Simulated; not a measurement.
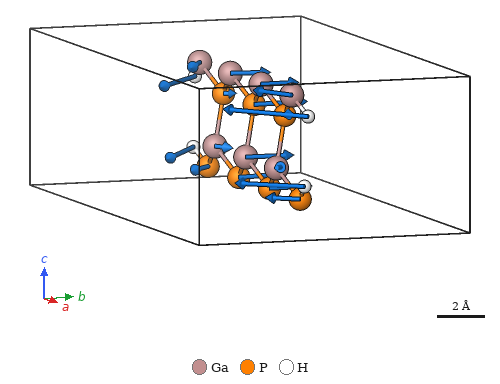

A relaxation of a wire of composition Ga$_{7}$P$_{7}$H$_{4}$. The starting structure is drawn; blue arrows show the displacements (the part carried along by the change of the cell is left out), at their true length.

The picture is a ball-and-stick view of the cell of the calculation, with the vacuum cut short, seen slightly off an axis.

Case: armchair ribbon, 7 formula units a period, edges capped with H.

Computed with DFT PBE, scalar-relativistic, plane waves, PAW. Settings: plane-wave cutoff 420 eV; k-point mesh 1 × 1 × 5; occupations gaussian; smearing width 0.05 eV; no spin polarisation; cell relaxed at fixed a, b, alpha, beta, gamma; force threshold 0.02 eV/Å; at most 45 steps.

### Which element moves most?

Hydrogen: up to 4.27 Å, against 2.45 Å for phosphorus.

### What happened in the run?

After 30 accepted moves (32 points after the start) the energy has fallen by 1.120 eV per cell of the calculation. Largest force component: 0.38 eV/Å at the start, 0.01 eV/Å at the end. The line search rejected the trial step at point 22 of the run, counted from 0. The SCF was repeated once at an unchanged geometry on a basis and grid sized afresh for the cell, which shifted the energy by 2.7 meV per cell of the calculation at most. The largest moves relative to the layer's centre, 4.27 Å, are those of H atoms. Largest moves by element: H 4.27 Å, P 2.45 Å, Ga 2.22 Å. Along the periodic axis the drawn cell goes c 6.750 → 6.574 Å (−2.6 %). Near-neighbour distances that change, for instance: Ga–P 2.282 → 2.325 Å, Ga–P 2.282 → 2.300 Å, H–P 1.420 → 1.431 Å, Ga–H 1.570 → 1.564 Å. Among the angles between lasting bonds that change: Ga–P–H 117.2° → 97.7°, Ga–P–H 117.2° → 100.8°, Ga–P–Ga 117.2° → 100.8°.

Run time: a run of the PBE cell relaxation behind this (18 atoms in its input) took 7.9 min of wall time on 4 threads of Intel Xeon 6975P-C (Granite Rapids), with a peak memory of 2.1 GiB. Launch command: `dft run input.yaml --threads 4 --pin off --max-ram 11264MiB --backend cpu --events-out ev --progress --plain --runs-dir out`. The host was shared, so the time is rough. The program was a development build.
